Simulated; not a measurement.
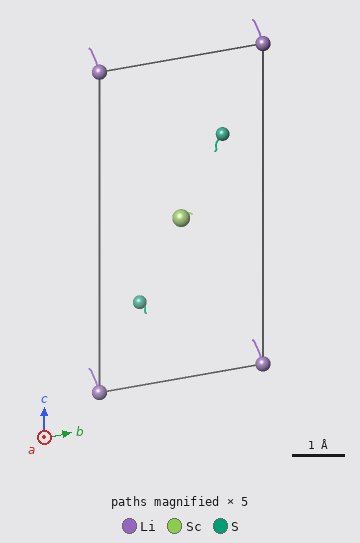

A Born-Oppenheimer molecular dynamics run of a 4-atom cell of LiScS$_{2}$, 30 fs long. Lines trace each atom's path, in the colour of its element; spheres stand at the starting positions. The excursions are magnified 5 times. Seen along the a axis in the reduced simulation cell.

Method: DFT, PBEsol, plane waves, PAW. Run with plane-wave cutoff 420 eV; k-point mesh 4 × 4 × 4; Fermi-Dirac smearing 0.02 eV; Langevin thermostat (NVT); set temperature 200 K; time step 1 fs.

### Describe the motion.

In the second half of the run the atoms are, in the root-mean-square, this far from where they began (common drift taken out): Li 0.09 Å, S 0.06 Å, Sc 0.04 Å. The run lasts only 30 fs, too short to tell vibration from diffusion.

Cost: the PBEsol dynamics run behind this (4 atoms in its input) took 40 s of wall time on 4 threads of Arm Neoverse N1. The host was shared, and the program was a development build.
